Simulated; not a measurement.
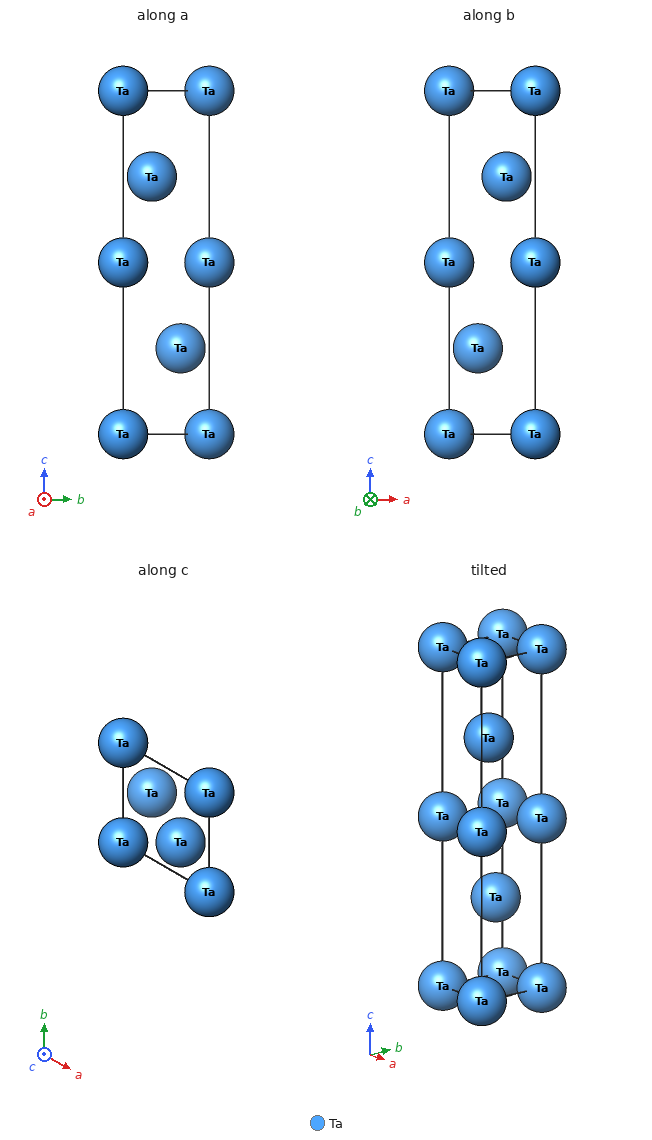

The image is a spheres-only drawing of a crystal, viewed along the a axis, along the b axis, along the c axis and slightly off an axis. One conventional unit cell is framed, with atoms on its boundary repeated.

Lattice parameters: a = 2.898 Å, b = 2.898 Å, c = 9.998 Å, α = 90.00°, β = 90.00°, γ = 120.00°. Put a along x and b in the xy plane.

Question: Convert the drawing into a POSCAR file.

Answer:
```
Ta
1.0
     2.898    0.000    0.000
    -1.449    2.509    0.000
     0.000    0.000    9.998
Ta
4
Direct
  0.0000 0.0000 0.0000
  0.0000 0.0000 0.5000
  0.3333 0.6667 0.2500
  0.6667 0.3333 0.7500
```

The structure comes from a structure type filled with this element by a generator (whether the element takes this form wasn't checked). Earlier steps of the study may have refined or changed the cell and positions. It was run through an electronic-structure code as a DFT input.
